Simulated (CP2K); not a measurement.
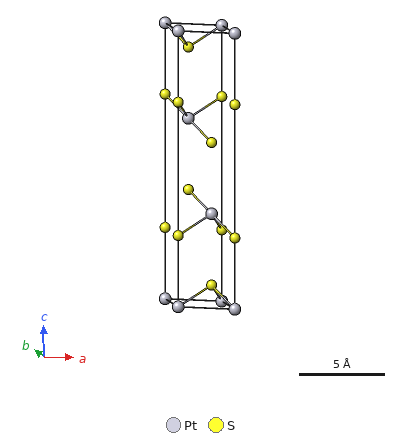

*The structure (ball-and-stick view of the cell 3 times as large as that of the calculation, set on its symmetry axes, seen slightly off an axis).*

Near neighbours in the crystal (not all of them lie inside the picture): Pt has 6 S at 2.39 Å; S has 3 Pt at 2.39 Å.

## Single-point calculation of PtS2

System: PtS2 (3 atoms in the cell).
Method: with the settings of its input (CP2K 2026.2).

The structure was built on a prototype by a generator. Some settings of this run were made unusual or wrong on purpose. The geometry comes from this level: r2scan-rvv10.

## Input
```
&GLOBAL
 PROJECT run
 RUN_TYPE ENERGY_FORCE
 PRINT_LEVEL LOW
&END GLOBAL
&FORCE_EVAL
 METHOD QS
 STRESS_TENSOR ANALYTICAL
 &DFT
  BASIS_SET_FILE_NAME BASIS_MOLOPT
  POTENTIAL_FILE_NAME GTH_POTENTIALS
  &QS
   EXTRAPOLATION USE_GUESS
  &END QS
  &MGRID
   CUTOFF 30
   REL_CUTOFF 50
  &END MGRID
  &XC
   &XC_FUNCTIONAL PBE
   &END XC_FUNCTIONAL
  &END XC
  &KPOINTS
   SCHEME MONKHORST-PACK 5 5 5
   SYMMETRY F
   FULL_GRID F
  &END KPOINTS
  &SCF
   ADDED_MOS 9
   EPS_SCF 1e-6
   MAX_SCF 80
   &DIAGONALIZATION
   &END DIAGONALIZATION
   &MIXING
    METHOD BROYDEN_MIXING
    ALPHA 0.3
   &END MIXING
   &SMEAR
    METHOD FERMI_DIRAC
    ELECTRONIC_TEMPERATURE [K] 232
   &END SMEAR
   &PRINT
    &ITERATION_INFO
    &END ITERATION_INFO
   &END PRINT
  &END SCF
  &PRINT
   &BAND_STRUCTURE
    FILE_NAME bands.bs
    ADDED_MOS 6
    &KPOINT_SET
     UNITS B_VECTOR
     SPECIAL_POINT 0.00000000 0.00000000 0.00000000
     NPOINTS 0
    &END KPOINT_SET
    &KPOINT_SET
     UNITS B_VECTOR
     SPECIAL_POINT 0.50000000 0.50000000 0.50000000
     NPOINTS 0
    &END KPOINT_SET
    &KPOINT_SET
     UNITS B_VECTOR
     SPECIAL_POINT 0.81065321 0.18934679 0.50000000
     NPOINTS 0
    &END KPOINT_SET
    &KPOINT_SET
     UNITS B_VECTOR
     SPECIAL_POINT 0.50000000 -0.18934679 0.18934679
     NPOINTS 0
    &END KPOINT_SET
    &KPOINT_SET
     UNITS B_VECTOR
     SPECIAL_POINT 0.50000000 0.00000000 0.00000000
     NPOINTS 0
    &END KPOINT_SET
    &KPOINT_SET
     UNITS B_VECTOR
     SPECIAL_POINT 0.34467339 -0.34467339 0.00000000
     NPOINTS 0
    &END KPOINT_SET
    &KPOINT_SET
     UNITS B_VECTOR
     SPECIAL_POINT 0.65532661 0.00000000 0.34467339
     NPOINTS 0
    &END KPOINT_SET
    &KPOINT_SET
     UNITS B_VECTOR
     SPECIAL_POINT 0.50000000 0.00000000 0.50000000
     NPOINTS 0
    &END KPOINT_SET
    &KPOINT_SET
     UNITS B_VECTOR
     SPECIAL_POINT 0.19270800 0.19270800 0.36718800
     NPOINTS 0
    &END KPOINT_SET
    &KPOINT_SET
     UNITS B_VECTOR
     SPECIAL_POINT 0.00000000 0.24218800 -0.24218800
     NPOINTS 0
    &END KPOINT_SET
    &KPOINT_SET
     UNITS B_VECTOR
     SPECIAL_POINT 0.25000000 0.25000000 -0.50000000
     NPOINTS 0
    &END KPOINT_SET
   &END BAND_STRUCTURE
  &END PRINT
 &END DFT
 &SUBSYS
  &CELL
   A 5.88685410 0.00000000 0.00000000
   B 4.82915547 3.36664650 0.00000000
   C 4.82915547 1.51717477 3.00541001
  &END CELL
  &COORD
   SCALED
   Pt 0.00000000 0.00000000 0.00000000
   S 0.25830479 0.25830479 0.25830479
   S 0.74169521 0.74169521 0.74169521
  &END COORD
  &KIND Pt
   BASIS_SET DZVP-MOLOPT-SR-GTH
   POTENTIAL GTH-PBE
  &END KIND
  &KIND S
   BASIS_SET DZVP-MOLOPT-SR-GTH
   POTENTIAL GTH-PBE
  &END KIND
 &END SUBSYS
 &PRINT
  &STRESS_TENSOR
  &END STRESS_TENSOR
  &FORCES
  &END FORCES
 &END PRINT
&END FORCE_EVAL
```

Machine: 2 threads of Arm Neoverse V1, 24 GiB of memory available, shared host.

Launch command:
```bash
cp2k.psmp -i run.inp
```

## Output
```
wzvmp4

 CP2K| version string:                                       CP2K version 2026.2
 CP2K|            -lib tblite libvori libbqb
 CP2K| Input file name                                                   run.inp

 GLOBAL| Force Environment number                                              1
 GLOBAL| Cholesky decomposition library                                ScaLAPACK
 GLOBAL| Direct generalized diagonalization requested                          F
 GLOBAL| Matrix multiplication library                                 ScaLAPACK

 GENERATE|  Preliminary Number of Bonds generated:                             0
 GENERATE|  Achieved consistency in connectivity generation.

 *******************************************************************************
 *******************************************************************************
 **                                                                           **
 **     #####                         ##              ##                      **
 **    ##   ##            ##          ##              ##                      **
 **   ##     ##                       ##            ######                    **
 **   ##     ##  ##   ##  ##   #####  ##  ##   ####   ##    #####    #####    **
 **   ##     ##  ##   ##  ##  ##      ## ##   ##      ##   ##   ##  ##   ##   **
 **   ##  ## ##  ##   ##  ##  ##      ####     ###    ##   ######   ######    **
 **    ##  ###   ##   ##  ##  ##      ## ##      ##   ##   ##       ##        **
 **     #######   #####   ##   #####  ##  ##  ####    ##    #####   ##        **
 **           ##                                                    ##        **
 **                                                                           **
 **                                                ... make the atoms dance   **
 **                                                                           **
 **                      J. Chem. Phys. 152, 194103 (2020)                    **
 **                                                                           **
 *******************************************************************************

 TOTAL NUMBERS AND MAXIMUM NUMBERS

  Total number of            - Atomic kinds:                                   2
                             - Atoms:                                          3
                             - Shell sets:                                     3
                             - Shells:                                        18
                             - Primitive Cartesian functions:                 14
                             - Cartesian basis functions:                     59
                             - Spherical basis functions:                     52

  Maximum angular momentum of- Orbital basis functions:                        3
                             - Local part of the GTH pseudopotential:          2
                             - Non-local part of the GTH pseudopotential:      5

 SCF PARAMETERS         Density guess:                                    ATOMIC
                        --------------------------------------------------------
                        max_scf:                                              80
                        max_scf_history:                                       0
                        max_diis:                                              4
                        --------------------------------------------------------
                        eps_scf:                                        1.00E-06
                        eps_scf_history:                                0.00E+00
                        eps_diis:                                       1.00E-01
                        eps_eigval:                                     1.00E-05
                        --------------------------------------------------------
                        level_shift [a.u.]:                             0.000000
                        added MOs                                         9    0
                        --------------------------------------------------------
                        Mixing method:                            BROYDEN_MIXING
                                                charge density mixing in g-space
                        --------------------------------------------------------
                        Smear method:                                FERMI_DIRAC
                        Electronic temperature [K]:                        232.0
                        Electronic temperature [a.u.]:                  7.35E-04
                        Accuracy threshold:                             1.00E-10
                        --------------------------------------------------------
                        No outer SCF

 Extrapolation method: initial_guess

 Number of electrons:                                                         30
 Number of occupied orbitals:                                                 15
 Number of molecular orbitals:                                                24

 Number of orbital functions:                                                 52
 Number of independent orbital functions:                                     52

 SCF WAVEFUNCTION OPTIMIZATION

  ------------------------------------------------------------------------------
     1 NoMix/Diag. 0.30E+00    0.4     0.45209604      -141.4266399739 -1.41E+02
     2 Broy./Diag. 0.30E+00    0.6     0.15470680      -142.9963581621 -1.57E+00
     3 Broy./Diag. 0.30E+00    0.6     0.01823856      -140.9972316710  2.00E+00
     4 Broy./Diag. 0.30E+00    0.6     0.01781663      -141.0819490017 -8.47E-02
     5 Broy./Diag. 0.30E+00    0.6     0.00240478      -141.0310558652  5.09E-02
     6 Broy./Diag. 0.30E+00    0.6     0.00188526      -141.0487537233 -1.77E-02
     7 Broy./Diag. 0.30E+00    0.6     0.00010101      -141.0611180252 -1.24E-02
     8 Broy./Diag. 0.30E+00    0.6     0.00005916      -141.0606057079  5.12E-04
     9 Broy./Diag. 0.30E+00    0.6     0.00001693      -141.0602918197  3.14E-04
    10 Broy./Diag. 0.30E+00    0.6     0.00000320      -141.0602416831  5.01E-05
    11 Broy./Diag. 0.30E+00    0.6     0.00000290      -141.0602864164 -4.47E-05
    12 Broy./Diag. 0.30E+00    0.6     0.00000024      -141.0602993460 -1.29E-05

  *** SCF run converged in    12 steps ***

  Electronic density on regular grids:        -30.0085296847       -0.0085296847
  Core density on regular grids:               29.9999332919       -0.0000667081
  Total charge density on r-space grids:       -0.0085963928
  Total charge density g-space grids:          -0.0085963928

  Overlap energy of the core charge distribution:               0.00000000071094
  Self energy of the core charge distribution:               -231.15653223070930
  Core Hamiltonian energy:                                     51.27496401428020
  Hartree energy:                                              55.17870953541796
  Exchange-correlation energy:                                -16.35743977703351
  Electronic entropic energy:                                  -0.00000088864429
  Fermi energy:                                                 0.27083508794981

  Total energy:                                              -141.06029934596506
  Total energy (extrapolated to T->0):                       -141.06029890164291

 KPOINTS| Band Structure Calculation
 KPOINTS| Number of k-point sets                                              11
 KPOINTS| Number of added MOs/bands                                            6
 KPOINTS| Number of k-points in set    1                                       1
 KPOINTS| In units of b-vector [2pi/Bohr]
 KPOINTS| Special point     1 not specifi     0.000000     0.000000     0.000000
 KPOINTS| Time for k-point line                                            0.003
 KPOINTS| Number of k-points in set    2                                       1
 KPOINTS| In units of b-vector [2pi/Bohr]
 KPOINTS| Special point     1 not specifi     0.500000     0.500000     0.500000
 KPOINTS| Time for k-point line                                            0.003
 KPOINTS| Number of k-points in set    3                                       1
 KPOINTS| In units of b-vector [2pi/Bohr]
 KPOINTS| Special point     1 not specifi     0.810653     0.189347     0.500000
 KPOINTS| Time for k-point line                                            0.003
 KPOINTS| Number of k-points in set    4                                       1
 KPOINTS| In units of b-vector [2pi/Bohr]
 KPOINTS| Special point     1 not specifi     0.500000    -0.189347     0.189347
 KPOINTS| Time for k-point line                                            0.003
 KPOINTS| Number of k-points in set    5                                       1
 KPOINTS| In units of b-vector [2pi/Bohr]
 KPOINTS| Special point     1 not specifi     0.500000     0.000000     0.000000
 KPOINTS| Time for k-point line                                            0.003
 KPOINTS| Number of k-points in set    6                                       1
 KPOINTS| In units of b-vector [2pi/Bohr]
 KPOINTS| Special point     1 not specifi     0.344673    -0.344673     0.000000
 KPOINTS| Time for k-point line                                            0.003
 KPOINTS| Number of k-points in set    7                                       1
 KPOINTS| In units of b-vector [2pi/Bohr]
 KPOINTS| Special point     1 not specifi     0.655327     0.000000     0.344673
 KPOINTS| Time for k-point line                                            0.003
 KPOINTS| Number of k-points in set    8                                       1
 KPOINTS| In units of b-vector [2pi/Bohr]
 KPOINTS| Special point     1 not specifi     0.500000     0.000000     0.500000
 KPOINTS| Time for k-point line                                            0.003
 KPOINTS| Number of k-points in set    9                                       1
 KPOINTS| In units of b-vector [2pi/Bohr]
 KPOINTS| Special point     1 not specifi     0.192708     0.192708     0.367188
 KPOINTS| Time for k-point line                                            0.003
 KPOINTS| Number of k-points in set   10                                       1
 KPOINTS| In units of b-vector [2pi/Bohr]
 KPOINTS| Special point     1 not specifi     0.000000     0.242188    -0.242188
 KPOINTS| Time for k-point line                                            0.003
 KPOINTS| Number of k-points in set   11                                       1
 KPOINTS| In units of b-vector [2pi/Bohr]
 KPOINTS| Special point     1 not specifi     0.250000     0.250000    -0.500000
 KPOINTS| Time for k-point line                                            0.003

 ENERGY| Total FORCE_EVAL ( QS ) energy [hartree]           -141.060297707506436

 FORCES| Atomic forces [hartree/bohr]
 FORCES|   Atom     x               y               z               |f|
 FORCES|      1  1.45222243E-08  2.29482250E-08  5.52728923E-09   2.77140209E-08
 FORCES|      2 -1.07653668E-02 -3.38216872E-03 -2.08135533E-03   1.14745034E-02
 FORCES|      3  1.07653578E-02  3.38215013E-03  2.08135199E-03   1.14744889E-02
 FORCES| Sum     5.58137920E-09  4.35848366E-09  2.18890614E-09
 FORCES| Total atomic force                                       7.41211735E-09

 STRESS| Analytical stress tensor [bar]
 STRESS|                        x                   y                   z
 STRESS|      x        2.43537086245E+06   7.65369792606E+05   4.70993991666E+05
 STRESS|      y        7.65369792606E+05   2.39660794456E+05   1.47972389675E+05
 STRESS|      z        4.70993991666E+05   1.47972389675E+05   9.02638844047E+04
 STRESS| 1/3 Trace                                             9.21765180437E+05
 STRESS| Determinant                                           1.75009855787E+12

 STRESS| Eigenvectors and eigenvalues of the analytical stress tensor [bar]
 STRESS|                        1                   2                   3
 STRESS| Eigenvalues  -7.95600157089E+02  -7.95016891289E+02   2.76688615836E+06
 STRESS|      x           0.067001196290     -0.339546347449      0.938199934785
 STRESS|      y          -0.668866112149      0.682450107090      0.294754093021
 STRESS|      z           0.740357321646      0.647279019641      0.181386071730
```

## What the run reported

```json
{"quantity": "outcome", "value": "converged"}
{"quantity": "space group (tolerance 0.01 Å)", "value": "R-3m (166)"}
{"quantity": "electrons treated", "value": "30"}
{"quantity": "free energy", "value": "−3838.4462 eV"}
{"quantity": "band gap", "value": "0.17 eV"}
{"quantity": "pressure", "value": "92.18 GPa"}
{"quantity": "largest force (length of the vector)", "value": "0.590 eV/Å"}
{"quantity": "wall time", "value": "9.6 s (CPU time 17 s)"}
{"quantity": "peak memory", "value": "0.19 GiB"}
```

## What went wrong

Some settings of this run were drawn to be unusual or wrong. It converged; results that depend on the unusual settings are not reference values.
